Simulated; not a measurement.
AlGa₂N₃

Input file:

```
crystal:
  lattice:
    - [-1.4705221966, 1.4705221966, 6.2527666778]
    - [1.4705221966, -1.4705221966, 6.2527666778]
    - [1.4705221966, 1.4705221966, -6.2527666778]
  atoms:
    - { symbol: Al, position: [0.0, 0.0, 0.0] }
    - { symbol: "N", position: [0.8362371657, 0.8362371657, 0.0] }
    - { symbol: Ga, position: [0.3341054568, 0.3341054568, 0.0] }
    - { symbol: "N", position: [0.1637628343, 0.1637628343, 0.0] }
    - { symbol: Ga, position: [0.6658945432, 0.6658945432, 0.0] }
    - { symbol: "N", position: [0.5, 0.5, 0.0] }
kpoints:
  mp_grid: { grid: [8, 8, 8] }
  band_path:
    path:
      - [0.0, 0.0, 0.0]
      - [0.0, 0.0, 0.5]
      - [0.25, 0.25, 0.25]
      - [0.0, 0.5, 0.0]
      - [0.5, 0.5, -0.5]
      - [0.2638273428, 0.7361726572, -0.2638273428]
      - [-0.2638273428, 0.2638273428, 0.2638273428]
      - [-0.0276546857, 0.0276546857, 0.5]
      - [0.5, 0.5, -0.0276546857]
      - [0.322917, -0.328125, -0.497396]
      - [0.4, 0.4, -0.4]
    npoints: 1
hamiltonian:
  xc: pbe0
scf:
  occupations: { method: fixed }
  n_extra_bands: 5
output:
  forces: true
  stress: true
  eigenvalues: true
  write_density: true
  write_potential: true
  elf: true
  volumetric_format: npy
```

Below, planes, directions and counts refer to the conventional cell (a = 2.94 Å, b = 2.94 Å, c = 12.51 Å, α = 90.00°, β = 90.00°, γ = 90.00°).

Space group I4/mmm; started from the ordered alloy on rocksalt lattice prototype, which need not be the ambient phase.

Computed with DFT, PBE0, plane waves, PAW.

Q: Predict the valence pseudo-density and electron localisation function between the atoms.

A: Al–N (2.05 Å): ρ is about 0.51 e/Å³ halfway; the ELF peaks at about 0.85 in the valence shell of N, 0.8 Å from its nucleus, and is about 0.80 at the midpoint.
Ga–N (2.07 Å): ρ is about 0.55 e/Å³ halfway; the ELF peaks at about 0.80 in the valence shell of N, 0.7 Å from its nucleus, and is about 0.35 at the midpoint.
Ga–N (2.13 Å): the density is about 0.5 e/Å³ at the midpoint; the ELF peaks at about 0.85 in the valence shell of N, 0.7 Å from its nucleus, and is about 0.35 at the midpoint.

Q: Does the calculation make it a metal, or give it a gap?

A: It is gapped, with a Kohn–Sham gap of 3.4 eV at the computed k-points (the band edges may lie off the mesh, which would make the gap smaller).

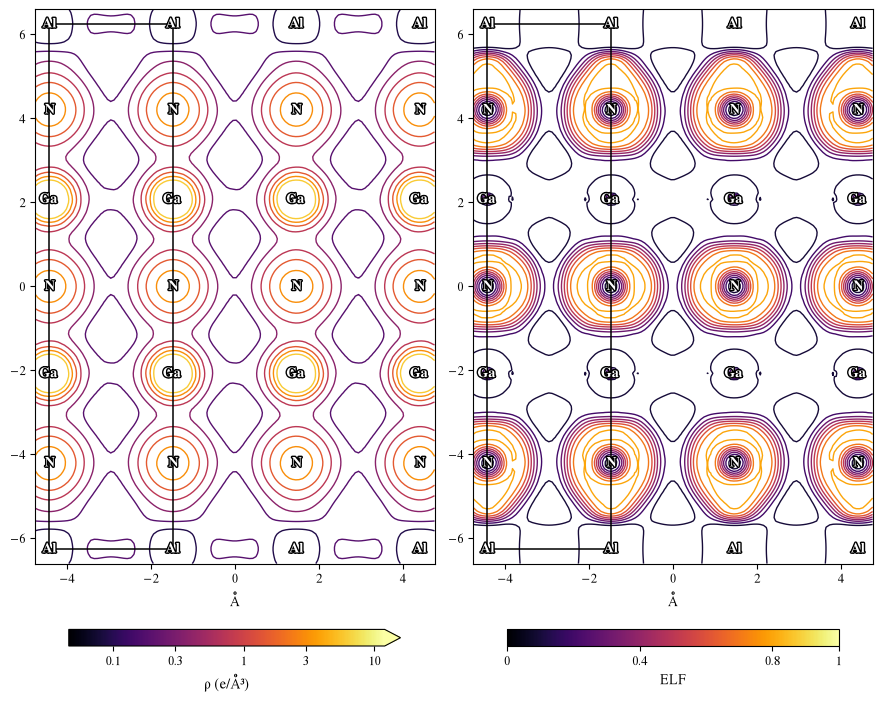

Computed valence pseudo-density and electron localisation function on the (100) plane of the conventional cell, in this order. 

In a PAW calculation such maps are meaningful between the atoms, not at the nuclei.

Time and hardware: the PBE0 single point behind this (6 atoms in its input) took 2.2 min of wall time on one NVIDIA H100 GPU, with 2 threads of AMD EPYC 7R13 (Zen 3). The host was shared with other jobs. The program was a development build.
